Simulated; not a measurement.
Sr₂ZnWO₆ (space group Fm-3m, No. 225): the geometry relaxed with DFT, PAW plane waves, r2scan; the starting structure was generated, so it need not be a known form of this composition.

```
CELL_PARAMETERS angstrom
7.94467 0.00000 0.00000
0.00000 7.94467 0.00000
0.00000 0.00000 7.94467
ATOMIC_POSITIONS crystal
W 0.00000 0.00000 0.00000
Sr 0.25000 0.75000 0.75000
Sr 0.25000 0.25000 0.75000
O 0.24059 0.00000 0.00000
O 0.50000 0.74059 0.00000
O 0.75941 0.00000 0.00000
O 0.50000 0.25941 0.00000
O 0.50000 0.00000 0.74059
O 0.00000 0.00000 0.75941
Zn 0.50000 0.00000 0.00000
W 0.00000 0.50000 0.50000
Sr 0.25000 0.25000 0.25000
Sr 0.25000 0.75000 0.25000
O 0.24059 0.50000 0.50000
O 0.50000 0.24059 0.50000
O 0.75941 0.50000 0.50000
O 0.50000 0.75941 0.50000
O 0.50000 0.50000 0.24059
O 0.00000 0.50000 0.25941
Zn 0.50000 0.50000 0.50000
W 0.50000 0.00000 0.50000
Sr 0.75000 0.75000 0.25000
Sr 0.75000 0.25000 0.25000
O 0.74059 0.00000 0.50000
O 0.00000 0.74059 0.50000
O 0.25941 0.00000 0.50000
O 0.00000 0.25941 0.50000
O 0.00000 0.00000 0.24059
O 0.50000 0.00000 0.25941
Zn 0.00000 0.00000 0.50000
W 0.50000 0.50000 0.00000
Sr 0.75000 0.25000 0.75000
Sr 0.75000 0.75000 0.75000
O 0.74059 0.50000 0.00000
O 0.00000 0.24059 0.00000
O 0.25941 0.50000 0.00000
O 0.00000 0.75941 0.00000
O 0.00000 0.50000 0.74059
O 0.50000 0.50000 0.75941
Zn 0.00000 0.50000 0.00000
```

Bonds are taken as O–W below 2.2 Å and O–Zn below 2.3 Å; Sr is left out of the net, as the electropositive filling of the structure. Atoms with one bond or none are removed and atoms with two bonds are replaced by edges, until no such atom is left.

Derive the underlying net.

The result is a uninodal 6-connected, three-periodic net: W and Zn are 6-connected nodes. O becomes part of the edges. It is the pcu net, known from NaCl, ReO3 and the B-X framework of perovskite. It is a single net, without interpenetration.

```json
{"node": "W and Zn", "links": "6", "point symbol": "4^12.6^3", "coordination sequence": "6 18 38 66 102"}
```

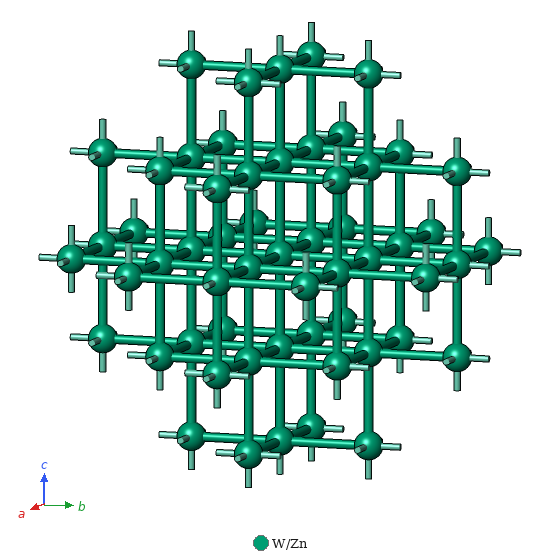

Nodes are coloured by topological kind. Edges to nodes outside the piece are drawn as stubs.

Cost: the run behind this (10 atoms in its input) took 74 s of wall time on 2 threads of Arm Neoverse V2. Command: `dft run input.yaml --threads 2 --pin off --max-ram 3584MiB --backend cpu --events-out ev --progress --plain --runs-dir out`. The host was shared, so the time is rough. The program was a development build.
